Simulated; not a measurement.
Mn

```xyz
4
Lattice="2.5339 0.0000 0.0000 -1.2670 2.1945 0.0000 0.0000 0.0000 8.2183" Properties=species:S:1:pos:R:3 pbc="T T T"
Mn    0.0000    0.0000    0.0000
Mn    0.0000    0.0000    4.1091
Mn    0.0000    1.4630    2.0546
Mn    1.2670    0.7315    6.1637
```

Space group P6₃/mmc; set up as Mn, dhcp; a generated structure, not necessarily the stable one; changed on purpose from its base cell (volume × 1.04); computed pressure about −6 GPa in this cell; spin-polarised.

Level of theory: DFT, revPBE, plane waves (420 eV) with PAW, scalar-relativistic.

The density is the valence pseudo-density of a PAW calculation; it isn't the true density close to the nuclei.

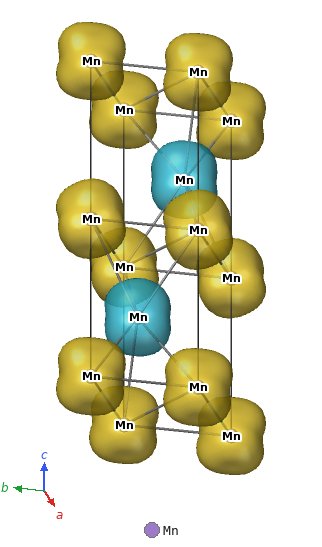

Figure 1. Isosurfaces of the magnetisation density (up minus down) at +0.08 (yellow) and −0.08 e/Å³ (cyan), seen at an oblique angle. Sticks mark near contacts.

Question: Where is the spin, and how is it ordered?

Answer: The largest spin moments sit on Mn: +1.1 μB (×2) and −1.0 μB (×2) in one cell of 4 atoms: ferrimagnetic (opposed moments on unlike sites) in this solution. The cell of the calculation (4 atoms) carries 0.1 μB of net spin moment.

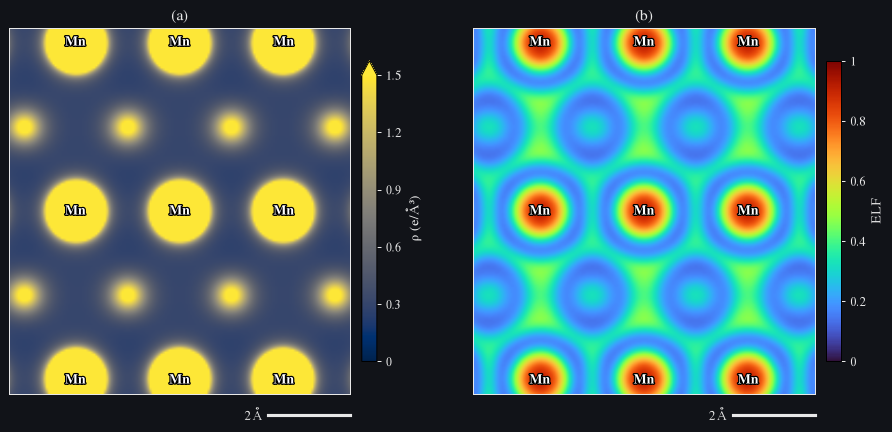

Figure 2. (a) valence charge density (pseudo); (b) ELF on the (100) plane of the conventional cell.

Question: Interpret the plot.

Answer: The section cuts through Mn sites. Atoms just off the plane (Mn, 0.7 Å away) can leave unmarked features too. Mn–Mn (2.53 Å): ρ is about 0.34 e/Å³ halfway; the ELF is about 0.30 at the midpoint. Between the atoms the lowest density in this plane is 0.27 e/Å³. The features right at Mn lie inside the PAW spheres, where the map follows smoothed inner orbitals and isn't to be read closely.

Question: Metal or insulator at this level of theory?

Answer: It is metallic or semimetallic at this level of theory: no gap opens.

Timing: the revPBE equation of state behind this (4 atoms in its input) needed 30 s of wall time on 2 threads (processor not recorded). The program was a development build.
